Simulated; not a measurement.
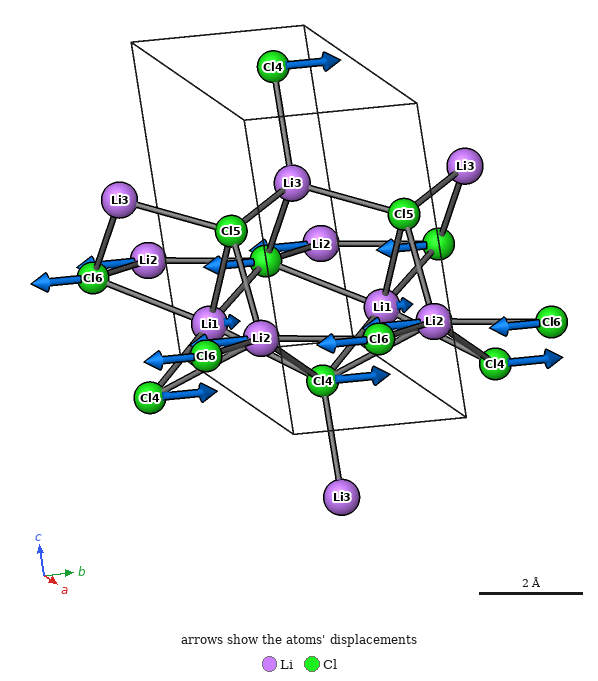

The lowest optical mode of crystalline LiCl (a generated structure), space group Pm (No. 6), at the zone centre. The blue arrows are the displacements of the atoms (eigenvector over the root of the mass), of arbitrary overall length and sign. A ball-and-stick model of the cell of the calculation, seen slightly off an axis.

These are results of DFT PBE, scalar-relativistic, plane waves, PAW, not measurements.

Input file:
```yaml
crystal:
  lattice:
    - [6.247237905, 0.0, 0.0115425357]
    - [0.0, 3.6001962659, 0.0]
    - [-2.741972394, 0.0, 5.6528250599]
  atoms:
    - { symbol: Li, position: [0.3378832908, 0.0, 0.1868369628] }
    - { symbol: Li, position: [0.8289881842, 0.0, 0.2630225188] }
    - { symbol: Li, position: [0.5082541731, 0.5, 0.6507642208] }
    - { symbol: Cl, position: [0.5018295195, 0.5, 0.0198024221] }
    - { symbol: Cl, position: [0.6986721681, 0.0, 0.5719363978] }
    - { symbol: Cl, position: [0.1243726643, 0.5, 0.3076374776] }
basis:
  ecutwfc: 420
kpoints:
  mp_grid: { grid: [4, 6, 4] }
hamiltonian:
  xc: pbe
scf:
  occupations: { method: fixed }
output:
  eigenvalues: true
phonons:
  method: dfpt
  dielectric: true
  rigid_motions: translations
  eigenvectors: true
  qmesh: [1, 2, 1]
  temperatures: { t_max: 1000, t_step: 100 }
  qpath:
    path:
      - [0.0, 0.0, 0.0]
      - [0.0, 0.5, 0.0]
      - [0.0, 0.5, 0.5]
      - [0.0, 0.0, 0.5]
      - [0.0, 0.0, 0.0]
      - [-0.5, 0.0, 0.5]
      - [-0.5, 0.5, 0.5]
      - [0.0, 0.5, 0.0]
      - [-0.5, 0.5, 0.0]
      - [-0.5, 0.0, 0.0]
      - [0.0, 0.0, 0.0]
    npoints: 8
```

Launched with:
```bash
dft run input.yaml --threads 1 --pin off --max-ram 2560MiB --backend cpu --events-out ev --progress --plain --runs-dir out
```

Frequencies are those without the non-analytic (LO–TO) term.

Is this crystal at a minimum with respect to the drawn distortion?

Yes: this softest mode has a real frequency, and so have all others here. That speaks for this wave vector alone: the rest of the zone isn't judged here. This is the A″ mode at 53 cm⁻¹, the lowest optical level, infrared- and Raman-active by symmetry. All motion is along b; the kinetic energy is shared as Cl 89 %, Li 11 %. Its infrared intensity is 0.3 (D/Å)²/amu.

Time and hardware: the PBE phonon run behind this took 8.6 min of wall time on one thread of Arm Neoverse V1, with a peak memory of 0.97 GiB. The host was shared, and the program was a development build.
